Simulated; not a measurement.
```yaml
crystal:
  lattice:
    - [0.00000, 2.73826, 2.73783]
    - [0.00000, -2.73826, 2.73783]
    - [2.55532, 0.00000, 0.00000]
  atoms:
    - { symbol: Ga, position: [0.00000, 0.00000, 0.00000] }
    - { symbol: As, position: [0.50000, 0.50000, 0.00000] }
```

Space group P4/mmm (the run itself found Amm2); a generated structure, not necessarily the stable one.

Level of theory: Kohn-Sham DFT of a periodic cell, PBE with D3(BJ), built-in PAW.

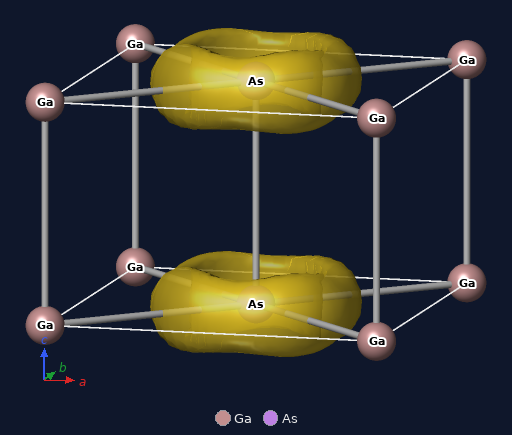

GaAs. Isosurface of the ELF at 0.65 (yellow), seen slightly off an axis. Only the valence region is drawn (cores and ρ < 0.01 e/Å³ removed). Sticks mark near contacts.

Core electrons are frozen (PAW), and the valence fields are smoothed inside the atomic spheres.

**What do the ELF domains correspond to?**

The ELF exceeds this value in one region wrapped around As (its valence shell), counted in one cell of 2 atoms. Regions shared between cells count once.

Values along some short contacts:
Ga–Ga (2.56 Å): the ELF peaks at about 0.60 between the atoms. As–As (2.56 Å): the ELF is about 0.60 at the midpoint.

**Does the calculation give a band gap?**

It is gapless in this calculation (a metal or semimetal).

Cost: a run of the PBE+D3(BJ) cell relaxation behind this (2 atoms in its input) needed 3.1 min of wall time on 2 threads of Intel Xeon at 2.7 GHz, with a peak memory of 0.45 GiB. Command: `dft run input.yaml --threads 2 --pin off --max-ram 5632MiB --backend cpu --events-out ev --progress --plain --runs-dir out`. The host was shared, so the time is rough. The program was a development build.
